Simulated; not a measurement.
## Band-structure calculation of Te

The run: band-structure calculation of Te (P6/mmm, 3 atoms in the cell). Method and program: DFT, PBE, PAW with the program's default frozen-core files, scalar-relativistic, no spin polarisation.

It belongs to a series of runs on one base structure; here: volume scaled by 0.58, PAW files. Figures and captions count atoms from 1; the log counts them from 0 in places.

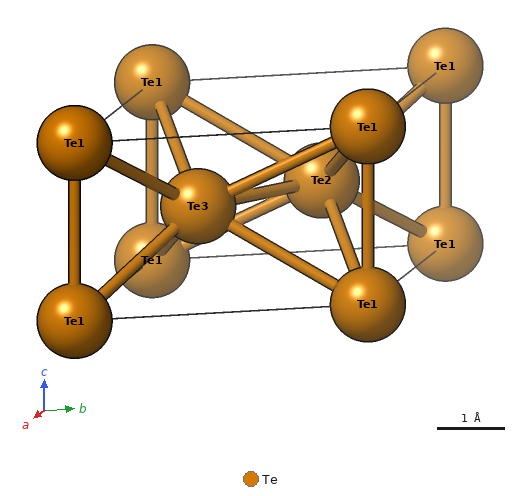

*The input geometry (ball-and-stick view of the cell of the calculation, seen slightly off an axis; atoms are numbered from 1 in the order of the input).*

Near neighbours in the crystal (not all of them lie inside the picture): Te has 14 Te at 2.75 to 2.99 Å; Te has 11 Te at 2.66 to 2.99 Å.

### Summary

```tsv
quantity	value
outcome	converged
space group (tolerance 0.01 Å)	P6/mmm (191)
electrons treated	48
free energy	−20931.7985 eV
Fermi energy	22.919 eV
pressure	103.22 GPa
electronic character	metal
largest force (length of the vector)	under 0.001 eV/Å
hardware	1 thread of Arm Neoverse V2, 24 GiB of memory available, shared host
wall time	5.6 s
peak memory	0.3 GiB
```

### Notes

The cell is under a pressure of 103 GPa at this level, so it is not at its volume of zero pressure.

### The input
```yaml
crystal:
  lattice:
    - [4.6028103626, 0.0, 0.0]
    - [-2.3014051813, 3.9861507029, 0.0]
    - [0.0, 0.0, 2.7530035767]
  atoms:
    - { symbol: Te, position: [0.0, 0.0, 0.0] }
    - { symbol: Te, position: [0.3333333333, 0.6666666667, 0.5] }
    - { symbol: Te, position: [0.6666666667, 0.3333333333, 0.5] }
kpoints:
  mp_grid: { grid: [7, 7, 9] }
  band_path:
    path:
      - [0.0, 0.0, 0.0]
      - [0.5, 0.0, 0.0]
      - [0.3333333333, 0.3333333333, 0.0]
      - [0.0, 0.0, 0.0]
      - [0.0, 0.0, 0.5]
      - [0.5, 0.0, 0.5]
      - [0.3333333333, 0.3333333333, 0.5]
      - [0.0, 0.0, 0.5]
      - [0.5, 0.0, 0.5]
    npoints: 8
scf:
  occupations: { method: fermi_dirac, width: 0.1 }
hamiltonian:
  xc: pbe
  pseudopotentials: { kind: paw }
output:
  forces: true
  stress: true
  eigenvalues: true
  populations: true
  dos: { projected: true, de: 0.2, e_range: [-14, 8] }
```

Launched with:
```bash
dft run input.yaml --threads 1 --pin off --max-ram 3072MiB --backend cpu --events-out ev --progress --plain --runs-dir out
```

### Log
```
Engine: dft, aarch64-unknown-linux-gnu
Pseudopotentials: kind: paw
Pseudopotential: Te, paw, valence charge 16, recommended cutoff 420 eV (normal), Te.paw
Functional definition: PBE
  parameter kappa = 0.804
  parameter beta = 0.06672455060314922
  exchange = pbe_x(kappa = kappa, mu = beta*pi^2/3)
  correlation = pbe_c(beta = beta)
Crystal: 3 atoms, lattice volume = 50.511 Å³
Basis set: ecut = 420 eV, 963 PW (Γ), exchange–correlation on 64×64×40 points (8 copies of the dense FFT grid, shifted against one another)
Bands: 29, of which v1, the nominal top of the filled ones, is band 24 counted from 1 (23 counted from 0)
Symmetry: 24 space group operations
Space group: P6/mmm (ITA 191), of the structure as read, at distance tolerance 3.7e-5 Å
k-points: 40 of 441
Non-local potential: Te, projectors of the file, l = 0: 2, l = 1: 2, l = 2: 2, l = 3: 2
PAW form: soft (Blöchl's): semilocal exchange-correlation on the pseudo side does not see the compensation charge
PAW one-centre angular grid: Te, 590 points (default); XC on 64 Gauss nodes
Initial density: superposition of atomic densities (neutral atoms: chi_scale 0, normalization atom), corrected by the library's trained network
Initial wavefunctions: pseudopotential atomic-orbital guess
Functional: x = pbe(κ = 0.804, μ = 0.2195149727645171), c = pbe(β = 0.06672455060314922)
SCF iter   1: F=—  HF=-20931.805736 eV  |F-HF|=—  |Δ(HF+E_count)|=         —  Δρ=6.41e-3  dr2=2.82e-2  ethr=1.77e-3  ⟨swp⟩=7.2  Hψ=5191  notcnv=0
preconditioner: auto → none  [metal: Δε(μ)=0.038 eV  Ē_g=11.526 eV  σ=0.100 eV  W_gap=0.09  n_scr=8 (ndim 8)  ℏωp=22.2 eV  f_vac=0.000  D(μ)=1.57/eV (n_scr^D=8)  sad-step TF]
SCF iter   2: F=—  HF=-20931.802350 eV  |F-HF|=—  |Δ(HF+E_count)|=   3.39e-3  Δρ=4.56e-3  dr2=1.67e-2  ethr=5.88e-5  ⟨swp⟩=1.0  Hψ=1481  notcnv=0
SCF iter   3: F=—  HF=-20931.799012 eV  |F-HF|=—  |Δ(HF+E_count)|=   3.34e-3  Δρ=1.29e-3  dr2=6.67e-4  ethr=3.49e-5  ⟨swp⟩=2.0  Hψ=1407  notcnv=0
SCF iter   4: F=—  HF=-20931.798548 eV  |F-HF|=—  |Δ(HF+E_count)|=   4.64e-4  Δρ=4.33e-4  dr2=3.64e-5  ethr=1.39e-6  ⟨swp⟩=2.0  Hψ=2088  notcnv=0
SCF iter   5: F=—  HF=-20931.798550 eV  |F-HF|=—  |Δ(HF+E_count)|=   2.62e-6  Δρ=8.43e-5  dr2=2.31e-6  ethr=7.59e-8  ⟨swp⟩=2.0  Hψ=2110  notcnv=0
SCF iter   6: F=—  HF=-20931.798548 eV  |F-HF|=—  |Δ(HF+E_count)|=   2.21e-6  Δρ=1.83e-5  dr2=1.41e-7  ethr=4.82e-9  ⟨swp⟩=2.0  Hψ=2106  notcnv=0
SCF iter   7: F=-20931.798548 eV  HF=-20931.798548 eV  |F-HF|=9.10e-9  |Δ(HF+E_count)|=   9.47e-8  Δρ=4.80e-6  dr2=6.40e-9  ethr=2.08e-10  ⟨swp⟩=5.3  Hψ=4250  notcnv=0
SCF 1 converged in 7 iterations: F = -20931.798548 eV  dr2 = 6.40e-9
  greatest PAW one-centre occupation: 0.999 electrons in one spin orbital (limit 2), on the Te atom at site 2 (counted from 0), in its partial waves of l = 2
NSCF: frozen V_eff on 65 k-points
SCF converged after 7 iterations
Free energy (F): -20931.798548 eV
Harris-Foulkes:  -20931.798548 eV  (|F-HF|=9.10e-9)
Internal energy: -20931.746652 eV  (E = F + TS)
E sigma→0 (E₀):  -20931.772600 eV
Entropy (-TS):   -0.051896 eV (-17.299 meV/atom)
Fermi energy:    22.918959 eV
--- Per-component energies (eV) ---
  E_band       = -194.243115
  E_kinetic    = 580.881757
  E_local      = -1597.088435  (includes V_loc(G=0)·N_el)
  E_nonlocal   = -928.705403
  E_hartree    = 1611.966978
  E_xc         = -390.359432
  E_vxc        = -335.875885  (∫ρ·V_xc dr)
  E_paw        = -13986.854442  (= ΣΔE_a)
  E_vpaw       = -1137.393897  (= ΣTr[D̂ρ^β])
  E_aug_tail   = -0.000640  (compensation charges beyond the density's cutoff)
  E_ewald      = -6221.587035
  E_smearing   = -0.051896  (= −TS)
  E_closure    = -0.000000  (closes the sum)
  Σ components = -20931.798548   (vs F -20931.798548, Δ=0.00e0)
--- Forces (eV/Å), atoms counted from 1 ---
  atom   1  Te     0.00000000     0.00000000     0.00000000
  atom   2  Te     0.00000000     0.00000000     0.00000000
  atom   3  Te    -0.00000000    -0.00000000    -0.00000000
  max |Σ_I F_I| component: 6.94e-18 eV/Å
--- Stress (GPa, compression-positive) ---
      103.304282      -0.000000       0.000000
       -0.000000     103.304282       0.000000
        0.000000       0.000000     103.043928
  P = ⅓ Tr σ = 103.2175 GPa (1032.175 kbar)
--- Band table (eV; the first three rows and the last of 40) ---
  k-point 0: bands = ["-15.8556", "-15.7216", "-15.7216", "-15.6901", "-15.6016", "-15.6016", "-15.5879", "-15.5879", "-15.5255", "-15.5255", "-15.3383", "-15.1264", "-15.1264", "-15.1125", "-15.1125", "3.0913", "11.2869", "11.3807", "14.3791", "14.3791", "14.7986", "14.7986", "22.7512", "27.4914", "29.5601", "29.5601", "30.0876", "30.2523", "33.1344"]
  k-point 1: bands = ["-15.8225", "-15.7203", "-15.7203", "-15.6549", "-15.6160", "-15.6160", "-15.5891", "-15.5891", "-15.5350", "-15.5350", "-15.3035", "-15.1229", "-15.1229", "-15.1224", "-15.1224", "3.3487", "11.4868", "11.6255", "14.6078", "14.6078", "15.0690", "15.0690", "20.2984", "27.9424", "28.0163", "29.0254", "29.0254", "30.2845", "31.1455"]
  k-point 2: bands = ["-15.7382", "-15.7171", "-15.7171", "-15.6518", "-15.6518", "-15.5927", "-15.5927", "-15.5651", "-15.5589", "-15.5589", "-15.2151", "-15.1469", "-15.1469", "-15.1147", "-15.1147", "4.1205", "12.0047", "12.3681", "15.2606", "15.2606", "15.8694", "15.8694", "16.9075", "24.3702", "24.4563", "26.6743", "26.6743", "28.0630", "28.0630"]
  k-point 39: bands = ["-15.8075", "-15.7193", "-15.7105", "-15.6706", "-15.6657", "-15.6477", "-15.5925", "-15.4805", "-15.4584", "-15.4381", "-15.2051", "-15.2029", "-15.1140", "-15.1106", "-15.0424", "9.3596", "10.5382", "10.9757", "12.9501", "13.9683", "14.4350", "19.3362", "20.1561", "22.0921", "22.2531", "23.5427", "26.2729", "27.6976", "29.9050"]
--- Löwdin populations: 3 sites ---
  site symbol       q [e]
     0     Te     16.0074
     1     Te     15.7337
     2     Te     15.7337
  spilling = 0.010940 (of n_electrons = 48.000000)
```

### File populations.tsv
```
# site	symbol	l	j	q
# orbitals = lowdin
# n_electrons = 48.000000
# spilling = 0.010940
0	Te	0_5S	-	1.911271
0	Te	1_5P	-	4.097871
0	Te	2_4D	-	9.998269
1	Te	0_5S	-	1.867632
1	Te	1_5P	-	3.868218
1	Te	2_4D	-	9.997873
2	Te	0_5S	-	1.867632
2	Te	1_5P	-	3.868218
2	Te	2_4D	-	9.997873
```

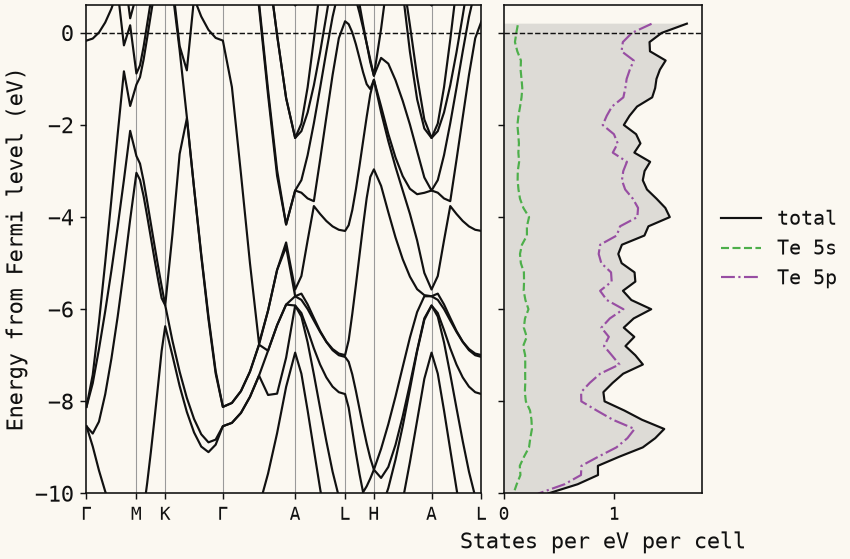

*Band structure along Γ–M–K–Γ–A–L–H–A–L and density of states (projected on Löwdin-orthogonalised atomic shells), with energies from the Fermi level.*

Bands cross the Fermi level: a metal at this level of theory.
